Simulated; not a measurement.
## Bi₂Te₃: single-point calculation (part 2 of 2)

Bi₂Te₃ (R-3m, 5 atoms in the cell); DFT HSE06, scalar-relativistic, plane waves, PAW, no spin polarisation; cutoff 420 eV, 4×4×4 k-mesh, Gaussian smearing of 0.05 eV.

```
hybrid outer 2: dexx = +8.749e-7 eV, tail = 1.74e-8 eV, Δε = 2.63e-3 eV (about 5.91e-5 eV left of the loop's levels), ΔF = 5.33e-3 eV/Å (tail 5.72e-4)
hybrid SCF converged: 2 outer / 15 inner (+6 warm-up), last move |dexx| = 8.75e-7 eV, tail = 1.74e-8 eV
Stability not checked: this state was not tested for a lower state beside it, because the functional holds exact exchange (a hybrid, or Hartree-Fock), whose exchange loop this test does not read (fock_operator; see scf.lower_state_search)
Free energy (F): -45754.855149 eV
Frozen-core exchange: fock
Harris-Foulkes:  -45754.855149 eV  (|F-HF|=1.38e-10)
Internal energy: -45754.855149 eV  (E = F + TS)
E sigma→0 (E₀):  -45754.855149 eV
Fermi energy:    8.116590 eV
--- Per-component energies (eV) ---
  E_band       = -1222.545710
  E_kinetic    = 1137.098862
  E_local      = -7410.452112  (includes V_loc(G=0)·N_el)
  E_nonlocal   = 190.929368
  E_hartree    = 3663.997707
  E_xc         = -542.778915
  E_vxc        = -480.504643  (∫ρ·V_xc dr)
  E_exx        = -204.757881  (= α·E_x^exact, valence–valence)
  E_paw        = -35262.695137  (= ΣΔE_a)
  E_vpaw       = -1578.095594  (= ΣTr[D̂ρ^β])
  E_aug_tail   = -0.001410  (compensation charges beyond the density's cutoff)
  E_ewald      = -7325.956406
  E_core_change = -0.239225  (= ΣΔE_core)
  E_smearing   = -0.000000  (= −TS)
  E_closure    = -0.000001  (closes the sum)
  Σ components = -45754.855149   (vs F -45754.855149, Δ=0.00e0)
--- Forces (eV/Å), atoms counted from 1 ---
  atom   1  Bi     0.00000000    -0.00000000     0.12176674
  atom   2  Bi    -0.00000000     0.00000000    -0.12176674
  atom   3  Te    -0.00000000     0.00000000     0.00000000
  atom   4  Te     0.00000000    -0.00000000     0.33052554
  atom   5  Te    -0.00000000     0.00000000    -0.33052554
  max |Σ_I F_I| component: 4.73e-29 eV/Å
--- Stress (GPa, compression-positive) ---
       -1.629190       0.000000      -0.000000
        0.000000      -1.629190      -0.000000
       -0.000000      -0.000000      -1.536607
  P = ⅓ Tr σ = -1.5983 GPa (-15.983 kbar)
--- Band table (eV; the first three rows and the last of 13) ---
  k-point 0: bands = ["-31.1602", "-31.1602", "-31.1598", "-31.1598", "-31.1448", "-31.1448", "-31.1436", "-31.1436", "-31.1363", "-31.1362", "-30.9637", "-30.9554", "-30.9554", "-30.9136", "-30.9136", "-17.3815", "-17.3815", "-17.3795", "-17.3795", "-17.3650", "-17.3640", "-17.3618", "-17.3618", "-17.3606", "-17.3606", "-6.4182", "-5.7827", "-4.2231", "-1.8159", "-1.0017", "5.6691", "5.7599", "6.0182", "6.0182", "6.1677", "6.1677", "6.9170", "6.9170", "7.6621", "8.5711", "9.0794", "9.0794", "10.1917", "10.3963", "10.3963", "13.4605", "14.3864"]
  k-point 1: bands = ["-31.1602", "-31.1598", "-31.1597", "-31.1592", "-31.1450", "-31.1450", "-31.1438", "-31.1435", "-31.1359", "-31.1359", "-30.9634", "-30.9556", "-30.9555", "-30.9135", "-30.9130", "-17.3873", "-17.3849", "-17.3791", "-17.3770", "-17.3645", "-17.3628", "-17.3608", "-17.3591", "-17.3590", "-17.3579", "-5.8462", "-5.2845", "-3.8980", "-2.2932", "-1.6776", "3.7345", "4.3051", "4.6788", "5.0065", "5.5768", "6.0050", "6.7987", "6.8732", "7.2203", "9.2550", "9.8442", "9.8514", "10.8265", "10.9683", "12.1138", "12.4179", "14.0446"]
  k-point 2: bands = ["-31.1601", "-31.1598", "-31.1592", "-31.1585", "-31.1452", "-31.1451", "-31.1441", "-31.1433", "-31.1355", "-31.1355", "-30.9631", "-30.9557", "-30.9555", "-30.9134", "-30.9124", "-17.3932", "-17.3905", "-17.3783", "-17.3754", "-17.3661", "-17.3644", "-17.3568", "-17.3550", "-17.3548", "-17.3541", "-4.5361", "-4.5080", "-3.9972", "-3.1382", "-2.7173", "2.4606", "4.2877", "4.3269", "4.4871", "4.8546", "4.9702", "5.7780", "6.8129", "7.1311", "8.9626", "9.6709", "10.8848", "11.2043", "11.8193", "11.9419", "12.0144", "13.6860"]
  k-point 12: bands = ["-31.1602", "-31.1602", "-31.1598", "-31.1598", "-31.1448", "-31.1448", "-31.1436", "-31.1436", "-31.1363", "-31.1362", "-30.9636", "-30.9554", "-30.9554", "-30.9136", "-30.9136", "-17.3815", "-17.3815", "-17.3795", "-17.3795", "-17.3650", "-17.3640", "-17.3618", "-17.3618", "-17.3606", "-17.3606", "-6.3436", "-5.9391", "-3.9718", "-2.3151", "-0.6146", "5.1271", "5.9579", "5.9579", "6.3082", "6.3082", "6.3690", "6.7869", "6.7869", "7.3927", "8.8384", "9.3360", "9.3360", "10.0332", "10.1246", "10.1246", "13.4826", "14.2661"]
--- Löwdin populations: 5 sites ---
  site symbol       q [e]
     0     Bi     14.5329
     1     Bi     14.5329
     2     Te     16.3842
     3     Te     16.1840
     4     Te     16.1840
  spilling = 0.002334 (of n_electrons = 78.000000)
```

## File populations.tsv
```
# site	symbol	l	j	q
# orbitals = lowdin
# n_electrons = 78.000000
# spilling = 0.002334
0	Bi	0_6S	-	1.967040
0	Bi	1_6P	-	2.566981
0	Bi	2_5D	-	9.998885
1	Bi	0_6S	-	1.967040
1	Bi	1_6P	-	2.566981
1	Bi	2_5D	-	9.998885
2	Te	0_5S	-	1.857079
2	Te	1_5P	-	4.528126
2	Te	2_4D	-	9.998975
3	Te	0_5S	-	1.890855
3	Te	1_5P	-	4.294109
3	Te	2_4D	-	9.999031
4	Te	0_5S	-	1.890855
4	Te	1_5P	-	4.294109
4	Te	2_4D	-	9.999031
```

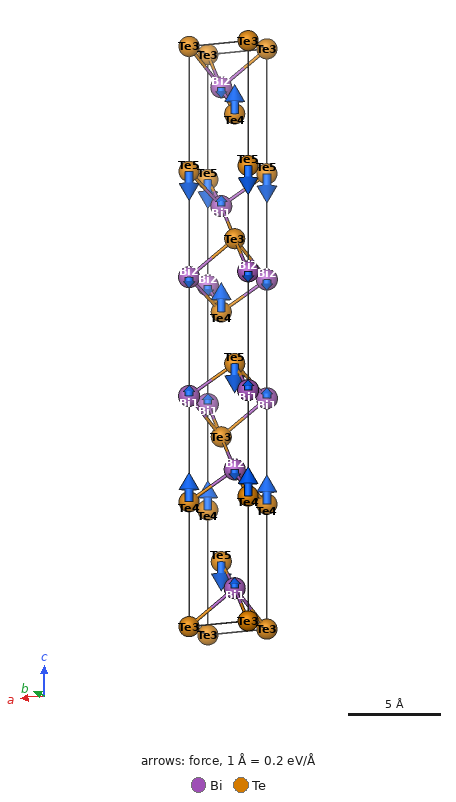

Fig. 1: Forces on the atoms as blue arrows (ball-and-stick view of the cell 3 times as large as that of the calculation, set on its symmetry axes, seen at an oblique angle; atoms are numbered from 1 in the order of the input). The largest act on Te4, Te5 (0.33 eV/Å); Bi1, Bi2 (0.12 eV/Å). The geometry is not a stationary point of this energy.

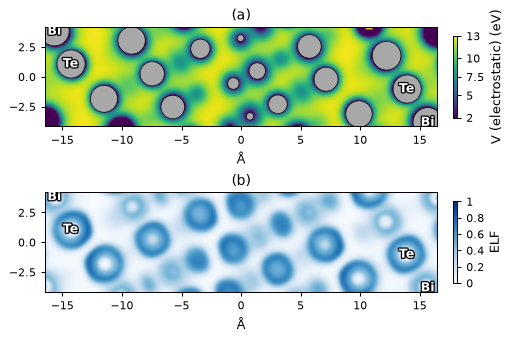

Fig. 2: (a) electrostatic potential energy of an electron; (b) ELF on the (111) plane of the conventional cell. Grey discs, where drawn, cover atomic cores. Bi–Te (3.09 Å): the ELF peaks at about 0.70 in the valence shell of Te, 1.3 Å from its nucleus, and drops to about 0.35 between the two atoms. Bi–Te (3.29 Å): the ELF peaks at about 0.65 in the valence shell of Te, 1.3 Å from its nucleus, and drops to about 0.30 between the two atoms. The strong features right at Bi lie inside the PAW spheres (semicore, d or f shells) and say nothing about bonding. Outside the cores the potential energy rises away from the atoms and is highest about 2.8 Å from the nearest atoms; outside the discs it spans about 11 eV, and its zero is arbitrary. In a PAW calculation such maps are meaningful between the atoms, not at the nuclei.

This output came from the following input.

## The input
```yaml
crystal:
  lattice:
    - [2.2248063976, 1.2844925725, 10.6494745158]
    - [-2.2248063976, 1.2844925725, 10.6494745158]
    - [0.0, -2.5689851451, 10.6494745158]
  atoms:
    - { symbol: Bi, position: [0.3976135335, 0.3976135335, 0.3976135335] }
    - { symbol: Bi, position: [0.6023864665, 0.6023864665, 0.6023864665] }
    - { symbol: Te, position: [0.0, 0.0, 0.0] }
    - { symbol: Te, position: [0.21523085, 0.21523085, 0.21523085] }
    - { symbol: Te, position: [0.78476915, 0.78476915, 0.78476915] }
basis:
  ecutwfc: 420
  ecutrho_ratio: 4
kpoints:
  mp_grid: { grid: [4, 4, 4] }
hamiltonian:
  xc: hse06
scf:
  occupations: { method: gaussian, width: 0.05 }
output:
  forces: true
  stress: true
  eigenvalues: true
  populations: true
  write_density: true
  write_potential: true
  elf: true
  volumetric_format: npy
```

Launched with:
```bash
dft run input.yaml --threads 4 --pin off --max-ram 7168MiB --backend cpu --events-out ev --progress --plain --runs-dir out
```

## Key numbers

```csv
quantity,value
outcome,converged
space group (tolerance 0.01 Å),R-3m (166)
electrons treated,78
free energy,−45754.8551 eV
Fermi energy,8.117 eV
gap on the k-point mesh,0.91 eV
pressure,−1.60 GPa
largest force (length of the vector),0.331 eV/Å
hardware,"4 threads of Arm Neoverse V2, 24 GiB of memory available, shared host"
wall time,61 s (CPU time 3.7 min)
peak memory,3.6 GiB
```

## Notes

The program warns: the exchange loop's threshold is looser than advised for the stress; the SCF threshold is looser than advised for the printed stress. Spin–orbit coupling is left out, which matters for Bi.
